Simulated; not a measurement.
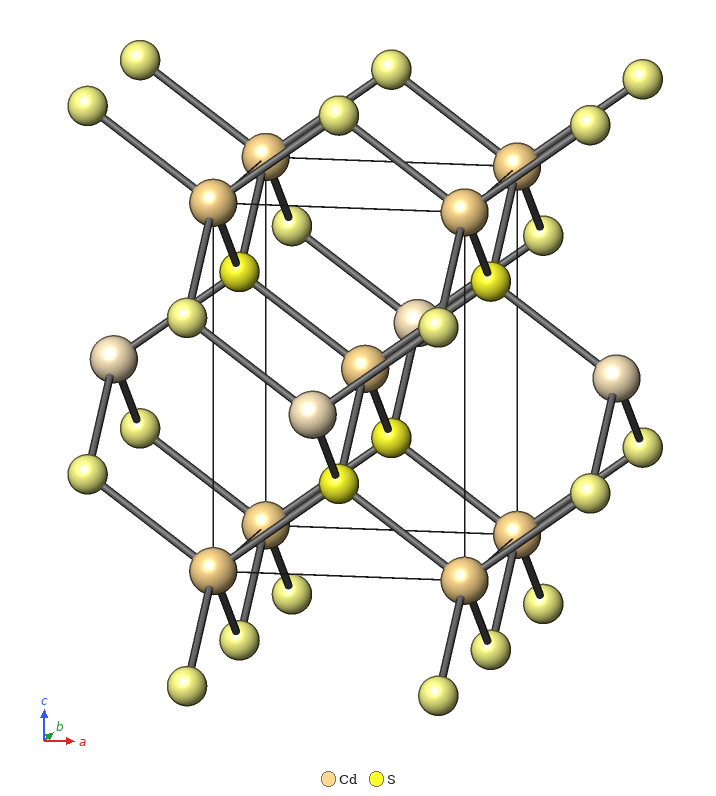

Ball-and-stick drawing of the structure, looking slightly off an axis. The edges of the conventional unit cell are marked. The first bonded neighbours in the surrounding cells are also shown, in fainter colours.

CdS, space group I-4m2 (No. 119), a = 4.157 Å, b = 4.157 Å, c = 6.065 Å, α = 90.00°, β = 90.00°, γ = 90.00°. Source of the structure: a structure type filled with these elements by a generator (whether the compound takes this form wasn't checked). The cell was then strained or its atoms displaced on purpose. A calculation with the program used it as input.

This one geometry was computed with an electronic-structure code (DFT, plane waves, PAW) at three levels of theory: PBE, r2SCAN and HSE06. It was relaxed with r2SCAN and then strained.

> How does the band gap change with the level of theory?

PBE: a gap of 0.99 eV, direct; r2SCAN: a gap of 1.44 eV, direct; HSE06: a gap of 1.99 eV, direct.

> Collect the results in a table.

| level | cutoff (eV) | k-mesh of the run's cell | gap (eV) | pressure (GPa) |
| --- | --- | --- | --- | --- |
| PBE | 420 | 8×8×8 | 0.99 | -0.4 |
| r2SCAN | 500 | 8×8×8 | 1.44 | -1.8 |
| HSE06 | 420 | 6×6×6 | 1.99 | -1.6 |

Gaps are taken on the k-mesh, the band path or extra points of each run.

Wall-clock times with 2 atoms in the input: PBE single point, 1.2 s; r2SCAN single point, 3.1 s; HSE06 single point, 28 s. They ran on 4 threads (processor not recorded). The times give a sense of scale, and aren't a controlled comparison. The program was a development build.
